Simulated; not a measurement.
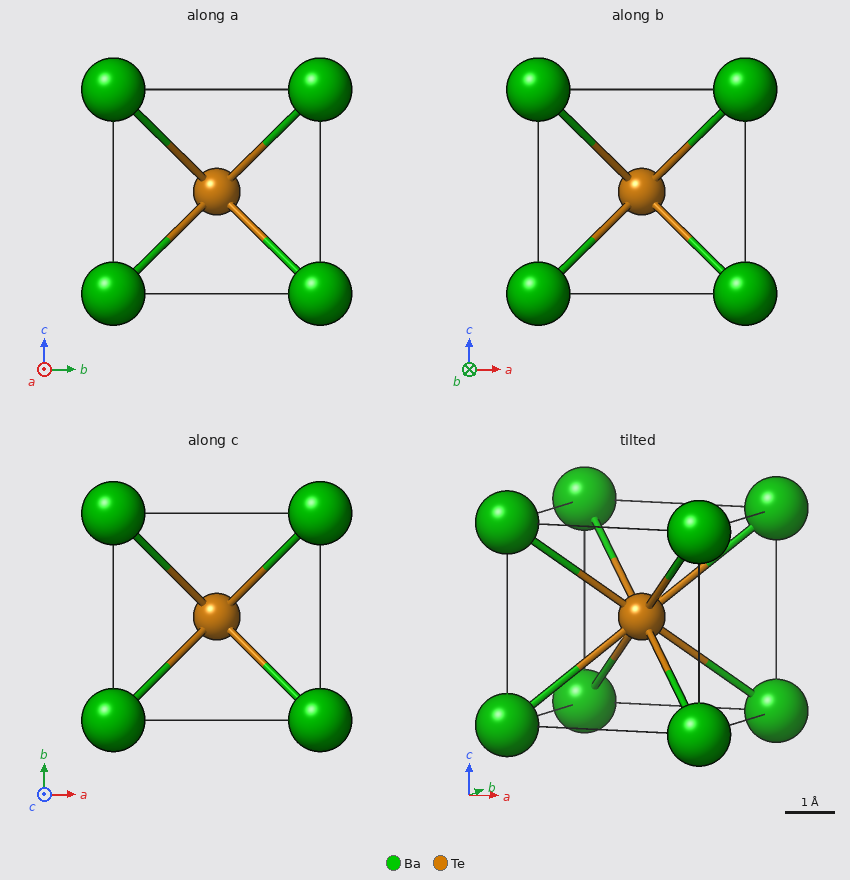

Crystal structure, ball-and-stick style, seen along the a axis, along the b axis, along the c axis and slightly off an axis. Lines trace the edges of the unit cell.

Lattice parameters: a = 4.245 Å, b = 4.245 Å, c = 4.188 Å, α = 90.00°, β = 90.00°, γ = 90.00°. Put a along x and b in the xy plane.

Turn the picture into a POSCAR file.

Answer.
```
Ba Te
1.0
     4.245    0.000    0.000
     0.000    4.245    0.000
     0.000    0.000    4.188
Ba Te
1 1
Direct
  0.0000 0.0000 0.0000
  0.5000 0.5000 0.5000
```

Provenance: a structure type filled with these elements by a generator (whether the compound takes this form wasn't checked). The cell was then strained or its atoms displaced on purpose. An electronic-structure calculation with the program was run on it.

The HSE06 single point behind this (2 atoms in its input) needed 25 s on 4 threads (processor not recorded). Command: `dft run input.yaml --threads 4 --pin off --max-ram 3686MiB --backend cpu --events-out ev --progress --plain --runs-dir out`. The program was a development build.
